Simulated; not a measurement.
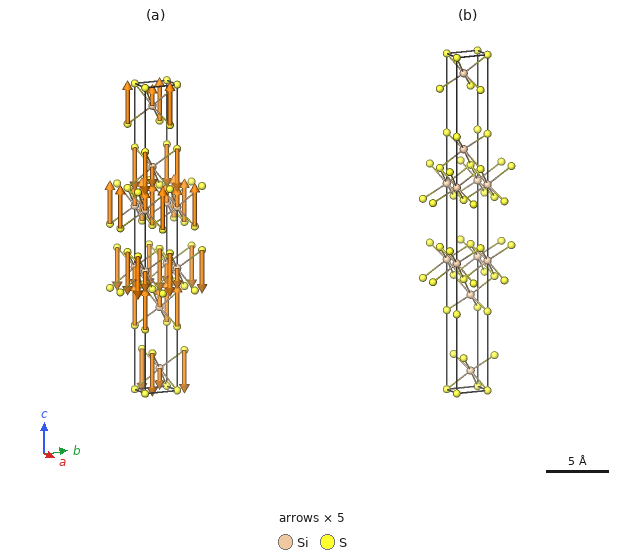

The structure of crystalline Si2S3 (built on the tetradymite_166 type) (coarse preliminary run) before (left) and after (right) a relaxation, at one scale. The orange arrows give the displacements (the part carried along by the change of the cell is left out), 5 times their true length.

A ball-and-stick model of the conventional cell (3 times the calculation's cell), seen slightly off an axis. Lengths and directions refer to the drawn axes.

Case: tetradymite type (R-3m, No. 166).

Theory: DFT PBE, scalar-relativistic, plane waves, PAW. Settings: plane-wave cutoff 420 eV; k-point mesh 6 × 6 × 6; occupations gaussian; smearing width 0.1 eV; no spin polarisation; cell and atoms relaxed; force threshold 0.04 eV/Å; at most 70 steps.

### Describe what moved and what it gained.

The energy falls by 255 meV per atom in 6 accepted moves (7 points after the start). Largest force component: 2.3 eV/Å at the start, 0.02 eV/Å at the end. The pressure goes from −9.84 to 0.09 GPa. At 1 point the geometry stayed and the basis and grid were re-selected for the new cell (energy shift of 0.3 meV per atom at most each time). The largest moves relative to the cell, 0.72 Å, are those of S atoms. Largest moves by element: S 0.72 Å, Si 0.36 Å. The volume changes by +1.4 %, with a = b 3.607 → 3.467 Å (−3.9 %), c 25.084 → 27.540 Å (+9.8 %). Some distances before and after: S–Si 2.529 → 2.342 Å, S–Si 2.671 → 2.488 Å. Bond angles that change, for instance: S–Si–S 91.0° → 95.5°, Si–S–Si 91.0° → 95.5°, S–Si–S 91.9° → 88.0°. The space group stays R-3m (No. 166). Cost: 25 s on 1 thread of Arm Neoverse V2, on a shared host, peak memory 0.36 GiB.

Limits of the set-up: without a dispersion correction the spacing of layers or molecules that only dispersion holds together is unreliable.
